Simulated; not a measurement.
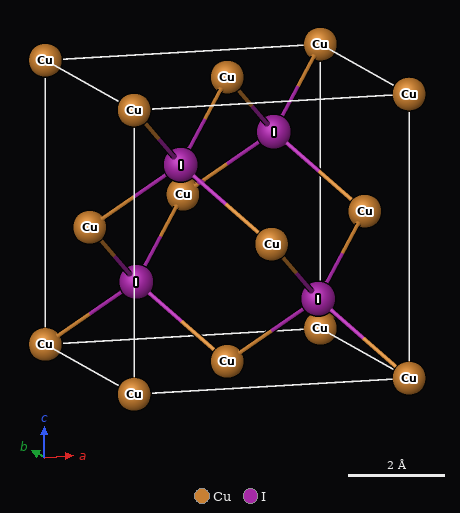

Reference structure: crystalline CuI (built on the zincblende type) at its r2SCAN-relaxed geometry. Style: ball-and-stick. Shown: the conventional cell (4 times the calculation's cell), slightly off an axis. Lengths and directions refer to the drawn axes.

Level of theory: DFT, r2SCAN, plane waves, PAW. Set-up: plane-wave cutoff 500 eV; k-point mesh 8 × 8 × 8; occupations fixed; no spin polarisation.

Now this is done to it. The cell is strained by +2.0 % along a and none across it (volume +2.0 %). The atoms were relaxed with r2SCAN under that strain, and this is a single point on that geometry.

Predict the response.

Among the bonded contacts that change: Cu–I 2.608 → 2.626 Å. The space group (tolerance 0.01 Å) goes from F-43m (No. 216) to I-4m2 (No. 119). It costs 1.9 meV per atom. Pressure: 0.0 GPa before, −0.9 GPa after. The principal stresses (compression positive) are −1.1 GPa along a and −0.7 GPa across it. All forces vanish by symmetry. The band gap: 1.67 eV before, 1.60 eV after.

The changed structure in the same view:

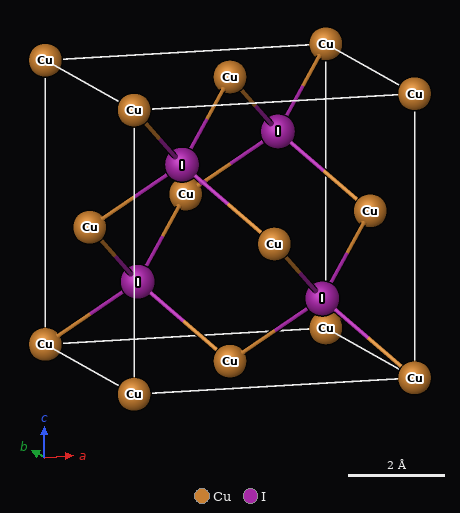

Of two timed runs behind this (r2SCAN single point; inputs of 2 atoms), the shorter took 13 s of wall time and the longer 24 s, on 2 threads of Arm Neoverse N1. Launch command: `dft run input.yaml --threads 2 --pin off --max-ram 2211MiB --backend cpu --events-out ev --progress --plain --runs-dir out`. The hosts were shared, so the times are rough. The program was a development build.
